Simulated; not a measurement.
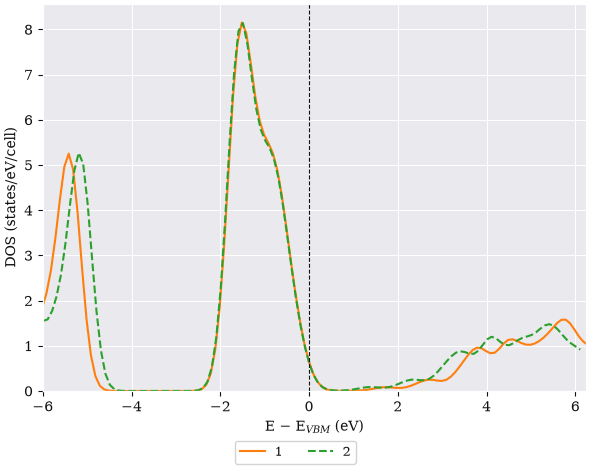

Total densities of states of zincblende CuCl, space group F-43m, 2 atoms in the primitive cell, relaxed with r2SCAN (cubic a = 5.358 Å), by two methods on the same cell. The DOS curves are built from the levels of the k mesh with Gaussians 0.55 eV wide, which also blur the band edges; ripples of that width can come from the mesh. Each is counted from its own valence-band top.

**Which curve is which? The methods: PBE, r2SCAN.**

1 is r2SCAN; 2 is PBE. r2SCAN gives a gap of 0.97 eV and PBE gives a gap of 0.60 eV.

Settings. r2SCAN: built-in PAW set, no spin polarisation, no spin-orbit coupling, 8×8×8 k mesh, 500 eV cutoff, fixed occupations. PBE: built-in PAW set, no spin polarisation, no spin-orbit coupling, 8×8×8 k mesh, 420 eV cutoff, Fermi-Dirac smearing of 0.02 eV.

Gaps are the smallest over all k points computed. LDA, GGA and most meta-GGA functionals understate gaps. r2SCAN: the PAW data sets were made with another functional.

Wall time of the runs with 2 atoms in the input: r2SCAN single point, 2.6 s on 4 threads; PBE band structure, 3.1 s on 2 threads. They ran on Arm Neoverse V1. This isn't a like-for-like benchmark. The hosts were shared, and the program was a development build.
